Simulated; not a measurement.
One cell, run at 4 values of the k-point mesh.
System: LaAs (F-43m, 2 atoms in the cell).
Method: DFT, PBE, PAW with the program's default frozen-core files, scalar-relativistic; cutoff 420 eV, Fermi–Dirac smearing of 0.03 eV.
ΔE is the free energy less its value at the densest setting, 14×14×14.
Dashed lines or grey bands mark the tolerance: 0.1 GPa.
Values: 3×3×3, 5×5×5, 8×8×8 and 14×14×14.

How do the results converge (to 1 meV/atom and 0.1 GPa)?

The free energy is within 1 meV/atom of the densest setting's value from 5×5×5 on. It is off by +8.7 meV/atom at 3×3×3. The pressure is within 0.1 GPa of the densest setting's value from 5×5×5 on. It is 0.20 GPa at 3×3×3 and 0.04 GPa at 14×14×14.

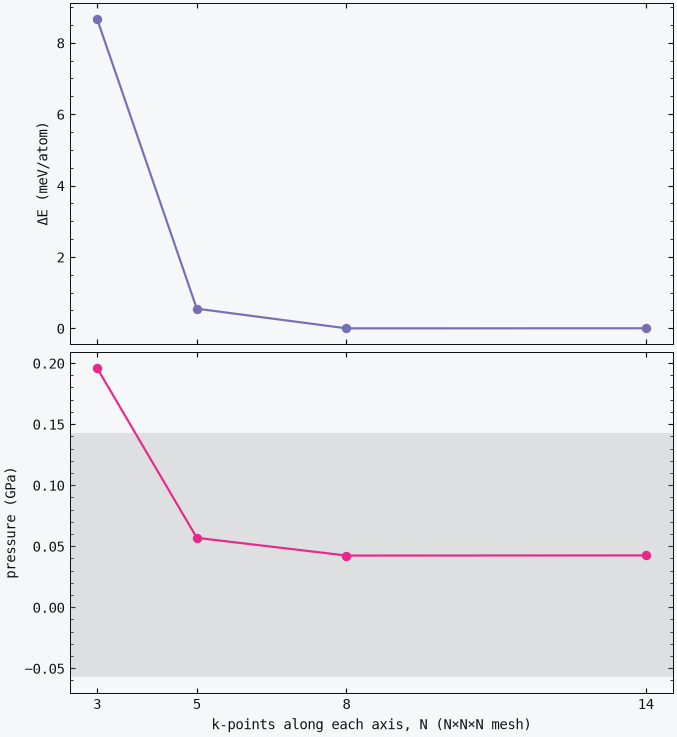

Timing: 4 timed runs behind this (inputs of 2 atoms) needed 2.5 to 8.5 s of wall time each, on one thread of AMD EPYC 9B14 (Zen 4). The hosts were shared, and the program was a development build.
